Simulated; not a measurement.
System: TiAl₃, space group Pm-3m (No. 221) (cell built by us, not taken from a database).

Input of the run:
```
crystal:
  lattice:
    - [3.9823716945, 0.0, 0.0]
    - [0.0, 3.9823716945, 0.0]
    - [0.0, 0.0, 3.9823716945]
  atoms:
    - { symbol: Ti, position: [0.0, 0.0, 0.0] }
    - { symbol: Al, position: [0.5, 0.0, 0.5] }
    - { symbol: Al, position: [0.0, 0.5, 0.5] }
    - { symbol: Al, position: [0.5, 0.5, 0.0] }
basis:
  ecutwfc: 420
kpoints:
  mp_grid: { grid: [12, 12, 12] }
hamiltonian:
  xc: pbe
scf:
  occupations: { method: fermi_dirac, width: 0.15 }
output:
  eigenvalues: true
phonons:
  method: dfpt
  eigenvectors: true
  qmesh: [2, 2, 2]
  temperatures: { t_max: 1000, t_step: 100 }
  qpath:
    path:
      - [[0.0, 0.0, 0.0], [0.0, 0.5, 0.0], [0.5, 0.5, 0.0], [0.0, 0.0, 0.0], [0.5, 0.5, 0.5], [0.0, 0.5, 0.0]]
      - [[0.5, 0.5, 0.5], [0.5, 0.5, 0.0]]
    npoints: 8
```

Command:
```bash
dft run input.yaml --threads 1 --pin off --max-ram 2560MiB --backend cpu --events-out ev --progress --plain --runs-dir out
```

How it was computed, with an electronic-structure code: harmonic phonon frequencies at the irreducible points of a q mesh with atoms at rest in the given cell, q in fractions of the reciprocal cell vectors, no long-range term at q = 0, imaginary frequencies are negative, the first points where there are many; plane waves with PAW datasets. Level: PBE, no spin polarisation.

- wave cutoff: 420 eV
- k mesh: 12×12×12
- occupations: Fermi–Dirac
- smearing width: 0.15 eV
- pressure: 0 GPa
- phonon method: linear response
- q mesh: 2×2×2

What does the calculation give for the phonon frequencies at several wave vectors (in fractions of the reciprocal vectors of the given cell)?

No frequency is imaginary, so the structure is stable to these displacements at the wave vectors computed. The highest mode among the wave vectors computed lies at 347.8 cm⁻¹, at (−0.5 −0.5 −0.5).

```csv
at,frequency (cm⁻¹)
(0 0 0),0.0
(0 0 0),0.0
(0 0 0),0.0
(0 0 0),252.0
(0 0 0),252.0
(0 0 0),252.0
(0 0 0),270.8
(0 0 0),270.8
(0 0 0),270.8
(0 0 0),340.6
(0 0 0),340.6
(0 0 0),340.6
(0 0 -0.5),173.7
(0 0 -0.5),173.7
(0 0 -0.5),182.5
(0 0 -0.5),192.5
(0 0 -0.5),192.5
(0 0 -0.5),256.8
(0 0 -0.5),279.5
(0 0 -0.5),287.9
(0 0 -0.5),293.5
(0 0 -0.5),293.5
(0 0 -0.5),306.4
(0 0 -0.5),306.4
(0 -0.5 -0.5),162.7
(0 -0.5 -0.5),162.7
(0 -0.5 -0.5),188.5
(0 -0.5 -0.5),208.8
(0 -0.5 -0.5),214.8
(0 -0.5 -0.5),256.1
(0 -0.5 -0.5),260.6
(0 -0.5 -0.5),260.6
(0 -0.5 -0.5),286.6
(0 -0.5 -0.5),308.2
(0 -0.5 -0.5),308.2
(0 -0.5 -0.5),339.3
(-0.5 -0.5 -0.5),177.8
(-0.5 -0.5 -0.5),177.8
(-0.5 -0.5 -0.5),190.6
(-0.5 -0.5 -0.5),190.6
(-0.5 -0.5 -0.5),190.6
(-0.5 -0.5 -0.5),224.6
(-0.5 -0.5 -0.5),224.6
(-0.5 -0.5 -0.5),224.6
(-0.5 -0.5 -0.5),330.1
(-0.5 -0.5 -0.5),347.8
(-0.5 -0.5 -0.5),347.8
(-0.5 -0.5 -0.5),347.8
```

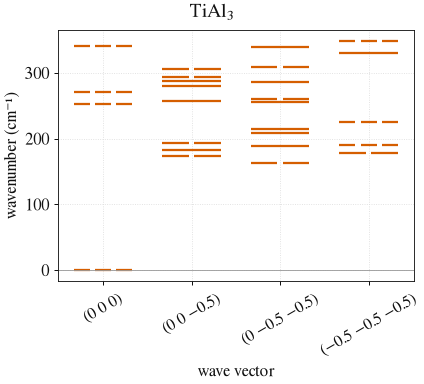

Imaginary frequencies are drawn as negative.

Limits of the calculation: metal sensitive to the k mesh.

The PBE phonon run behind this took 3.9 min of wall time on one thread of AMD EPYC 9R45 (Zen 5), with a peak memory of 1.1 GiB. The host was shared, so the time is rough. The program was a development build.
